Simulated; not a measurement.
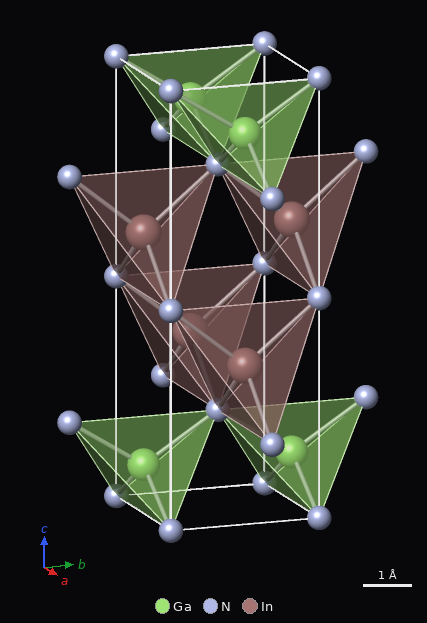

View slightly off an axis, drawn as a polyhedral model. One conventional unit cell is framed, with atoms on its boundary repeated. Some neighbours outside the box are added.

InGaN₂, space group P-4m2 (No. 115), a = 3.342 Å, b = 3.342 Å, c = 9.569 Å, α = 90.00°, β = 90.00°, γ = 90.00°. The initial geometry was a structure type filled with these elements by a generator (whether the compound takes this form wasn't checked). Earlier steps of the study may have refined or changed the cell and positions. It was run through an electronic-structure code as a DFT input.

This one geometry was computed with an electronic-structure code (DFT, plane waves, PAW) at five levels of theory: r2SCAN, PBE with spin-orbit coupling, PBE0, HSE06 and PBE. It was relaxed beforehand with r2SCAN.

Q: Which level gives the highest pressure at this volume, and what does that say about its equilibrium volume?

A: Highest: PBE with spin-orbit coupling (4.8 GPa) and PBE (4.9 GPa), which points to the largest equilibrium volume. Lowest, with the smallest volume: PBE0 (-1.0 GPa) and HSE06 (-0.9 GPa). Levels within 0.5 GPa of each other can't be told apart.

Q: How does the band gap change with the level of theory?

A: PBE with spin-orbit coupling: a gap of 0.31 eV, direct; PBE: a gap of 0.32 eV, direct; r2SCAN: a gap of 0.63 eV, direct; HSE06: a gap of 1.36 eV, direct; PBE0: a gap of 2.03 eV, direct.

Q: Collect the results in a table.

A:
| level | cutoff (eV) | k-mesh of the run's cell | gap (eV) | pressure (GPa) |
| --- | --- | --- | --- | --- |
| r2SCAN | 500 | 8×8×4 | 0.63 | 0.0 |
| PBE with spin-orbit coupling | 420 | 8×8×4 | 0.31 | 4.8 |
| PBE0 | 420 | 4×4×2 | 2.03 | -1.0 |
| HSE06 | 420 | 4×4×2 | 1.36 | -0.9 |
| PBE | 420 | 8×8×4 | 0.32 | 4.9 |

Gaps are taken on the k-mesh, the band path or extra points of each run.

Run times: 5 timed runs behind this (inputs of 8 atoms) took 20 s to 4.3 min of wall time each (median 1.9 min), on 4 threads of Intel Xeon at 2.5 GHz (Skylake/Cascade Lake). For example: PBE band structure, 20 s; r2SCAN single point, 36 s; HSE06 single point, 4.3 min; PBE0 single point, 4.3 min. Launch command: `dft run input.yaml --threads 4 --pin off --max-ram 6451MiB --backend cpu --events-out ev --progress --plain --runs-dir out`. The times give a sense of scale, and aren't a controlled comparison. The hosts were shared, so the times are rough. The program was a development build.
